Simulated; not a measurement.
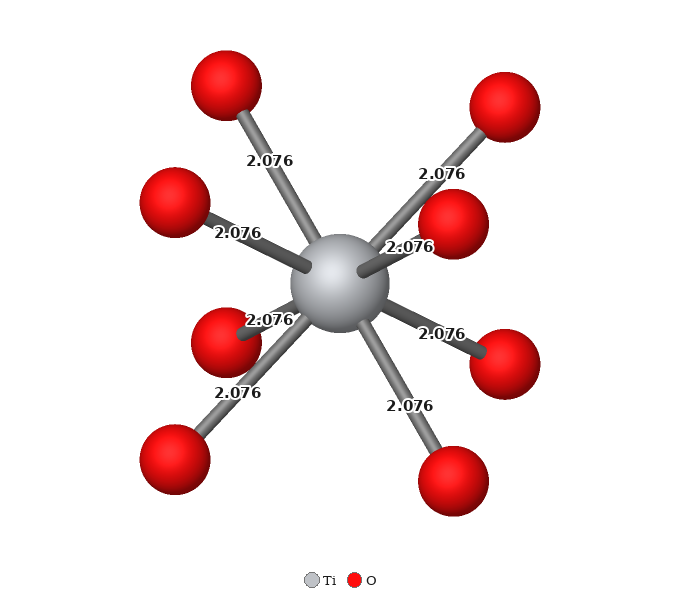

The surroundings of site Ti1 (at 0.000, 0.000, 0.000) in TiO$_{2}$ (Fm-3m, No. 225), with bond lengths in Å.

Origin of the cell: the input geometry of an electronic-structure calculation (not necessarily at equilibrium); the starting structure was generated, so it need not be a known form of this composition.

```yaml
crystal:
  lattice:
    - [4.79365, 0.00000, 0.00000]
    - [0.00000, 4.79365, 0.00000]
    - [0.00000, 0.00000, 4.79365]
  atoms:
    - { symbol: Ti, position: [0.00000, 0.00000, 0.00000] }
    - { symbol: O, position: [0.25000, 0.75000, 0.75000] }
    - { symbol: O, position: [0.25000, 0.25000, 0.75000] }
    - { symbol: Ti, position: [0.00000, 0.50000, 0.50000] }
    - { symbol: O, position: [0.25000, 0.25000, 0.25000] }
    - { symbol: O, position: [0.25000, 0.75000, 0.25000] }
    - { symbol: Ti, position: [0.50000, 0.00000, 0.50000] }
    - { symbol: O, position: [0.75000, 0.75000, 0.25000] }
    - { symbol: O, position: [0.75000, 0.25000, 0.25000] }
    - { symbol: Ti, position: [0.50000, 0.50000, 0.00000] }
    - { symbol: O, position: [0.75000, 0.25000, 0.75000] }
    - { symbol: O, position: [0.75000, 0.75000, 0.75000] }
```

Bond valence s = exp((R0 − d)/b), R0 fitted to published crystal structures with b = 0.37 Å; R0 in Å: Ti3+–O 1.778; Ti4+–O 1.801.

Which oxidation state of Ti do these bonds support?

With the Ti3+ parameters the computed sum is 8 × 0.447 = 3.58. With the Ti4+ parameters the computed sum is 8 × 0.476 = 3.80. The sum matches its own assumption best for Ti4+, which also balances the formula's charge.

And over the whole structure?

```json
{"site": "Ti1", "x, y, z": "0.000, 0.000, 0.000", "formal valence": "+4", "bond-valence sum": "3.87", "difference": "-0.13"}
{"site": "O1", "x, y, z": "0.250, 0.750, 0.750", "formal valence": "−2", "bond-valence sum": "1.94", "difference": "-0.06"}
```

These sums include all anions within 5 Å. The global instability index (root mean square of the differences over all atoms) is 0.09 v.u.: little strain. The cell was not relaxed for this table, and a volume that is off by a few per cent shifts all sums together.

The run behind this (3 atoms in its input) needed 66 s of wall time on one NVIDIA H100 GPU, with 2 threads of AMD EPYC 7R13 (Zen 3). The host was shared, and the program was a development build.
